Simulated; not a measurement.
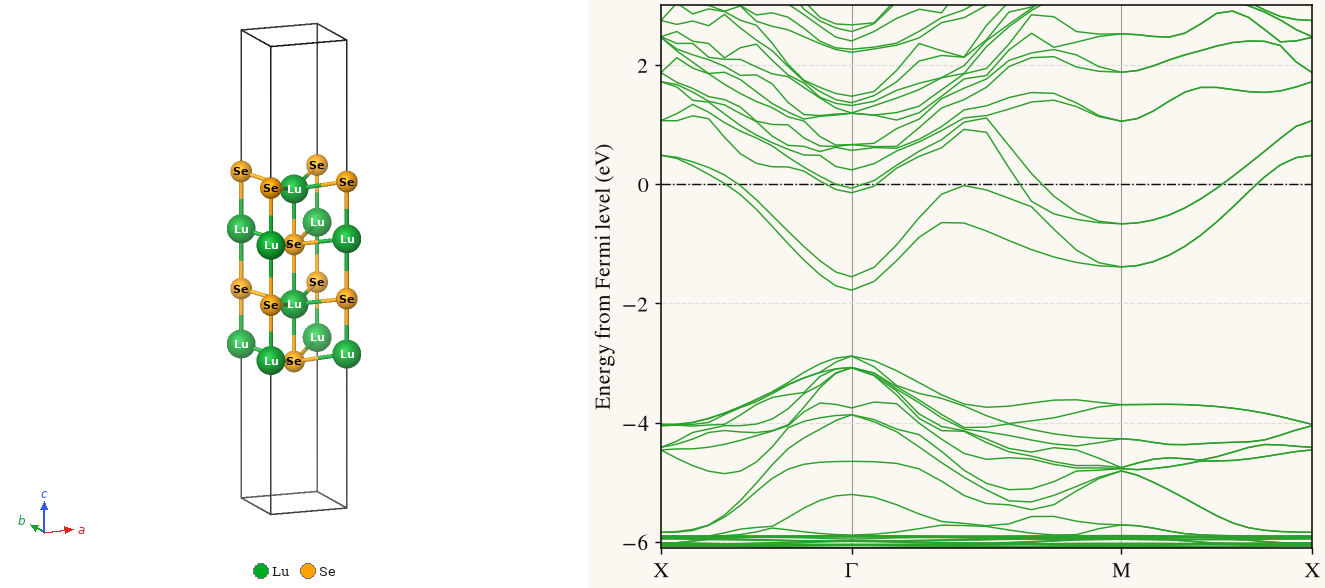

Band structure of a (100) slab cut from LuSe (Fm-3m), ended by LuSe planes, 8 atoms in the cell, beside the structure. Method: DFT PBE, scalar-relativistic, plane waves, PAW, no spin polarisation, 9×9×1 k mesh, 420 eV cutoff, Gaussian smearing of 0.1 eV. Energies are counted from the Fermi level.

A metal: 4 bands cross the Fermi level along this path. Bands cross the Fermi level on every line of the path. At X the nearest levels lie 4.03 eV below and 0.48 eV above the Fermi level.

Spin-orbit coupling is left out, which matters for Lu.

Run time: the PBE single point behind this (8 atoms in its input) took 3.9 min (wall time) on 2 threads of Arm Neoverse V1, with a peak memory of 1.5 GiB. The host was shared with other jobs. The program was a development build.
